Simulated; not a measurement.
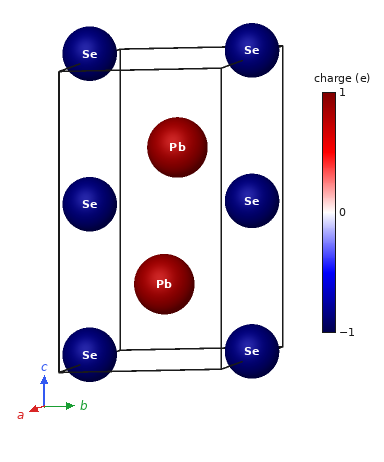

Spheres-only drawing of the structure, looking slightly off an axis. The outline marks the cell (the run's own, in a reduced setting). The atoms of this PbSe cell are coloured by their Bader charge.

The calculation used DFT PBE, scalar-relativistic, plane waves, PAW, with an energy cutoff of 420 eV, k-points about 0.21 Å⁻¹ apart, Gaussian smearing of 0.02 eV, no spin polarisation.

Question: Describe the charge distribution among the elements.

Answer: Most positive: Pb; most negative: Se. Charges: about Pb +0.8 e; Se -0.8 e.

The structure comes from a structure type filled with these elements by a generator (whether the compound takes this form wasn't checked). Earlier steps of the study may have refined or changed the cell and positions. It was the input of a calculation with the program.

The PBE single point behind this (4 atoms in its input) took 2.8 min (wall time) on one thread of Arm Neoverse V1, with a peak memory of 0.72 GiB. The host was shared, and the program was a development build.
